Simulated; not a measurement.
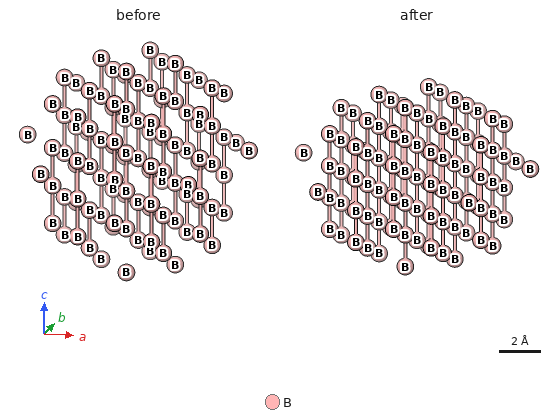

The structure of crystalline B (a generated structure, set up in Fmmm) (coarse preliminary run) before (left) and after (right) a relaxation, at one scale.

Style: ball-and-stick. Shown: the atoms within 5.8 Å of the atom that moves most (axes of the conventional cell (4 times the calculation's cell)), slightly off an axis. Lengths and directions refer to the drawn axes.

These are results of DFT PBE, scalar-relativistic, plane waves, PAW, not measurements.

Input file:
```yaml
crystal:
  lattice:
    - [0.0, 2.15604737, 3.06023215]
    - [1.90442622, 0.0, 3.06023215]
    - [1.90442622, 2.15604737, 0.0]
  atoms:
    - { symbol: B, position: [0.31655342, 0.31655342, 0.68344658] }
    - { symbol: B, position: [0.68344658, 0.68344658, 0.31655342] }
    - { symbol: B, position: [0.0, 0.0, 0.0] }
basis:
  ecutwfc: 420
kpoints:
  mp_grid: { grid: [6, 6, 6] }
hamiltonian:
  xc: pbe
scf:
  occupations: { method: gaussian, width: 0.1 }
  lower_state_search: "off"
output:
  forces: true
  stress: true
  eigenvalues: true
relax:
  adjacent_minimum: "off"
  f_tol: 0.04
  max_steps: 70
  cell: { stress_tol: 0.4 }
```

Command:
```bash
dft run input.yaml --threads 1 --pin off --max-ram 2560MiB --backend cpu --events-out ev --progress --plain --runs-dir out
```

### Describe what moved and what it gained.

The largest moves relative to the cell, 0.081 Å, are those of B1 and B2. B2 goes along −c. The drawn cell changes as follows: a 3.809 → 3.900 Å (+2.4 %), b 4.312 → 4.221 Å (−2.1 %), c 6.120 → 4.889 Å (−20.1 %); the volume changes by −19.9 %. Among the contacts that change: B1–B2 2.246 → 1.631 Å, B1–B3 1.937 → 1.629 Å. New bonds form: B1–B2 (2.25 → 1.63 Å). The space group stays Fmmm (No. 69). After 8 accepted moves (9 points after the start) the energy has fallen by 2.267 eV per cell of the calculation. The largest force component goes from 0.93 to 0.032 eV/Å. The pressure goes from −42.71 to −0.18 GPa. At 1 point the geometry stayed and the basis and grid were re-selected for the new cell (energy shift of 3.2 meV per cell of the calculation at most each time). The run took 10 s on 1 thread of Arm Neoverse V1, on a shared host, peak memory 0.34 GiB.
